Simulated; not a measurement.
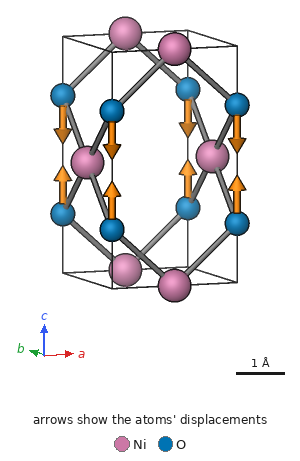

One vibrational mode of a crystal of NiO (a generated structure) at the zone centre. The orange arrows give the relative displacements of the atoms. A ball-and-stick model of the cell of the calculation, seen slightly off an axis.

Method: DFT PBE, scalar-relativistic, plane waves, PAW. (plane-wave cutoff 420 eV; k-point mesh 16 × 16 × 10; occupations fermi dirac; smearing width 0.15 eV; no spin polarisation)

The frequencies depend somewhat on the k-mesh and the smearing.

What mode is this, and where does it lie in the spectrum?

This is the B₁g mode at 633 cm⁻¹, the highest optical level, Raman-active by symmetry. The Ni atoms stay at rest; all motion is along c; atoms of one kind move against one another, with no net shift of their sublattice.

Timing: the PBE phonon run behind this took 8.4 min (wall time) on one thread of Intel Xeon at 2.7 GHz, with a peak memory of 1.9 GiB. The host was shared, so the time is rough. The program was a development build.
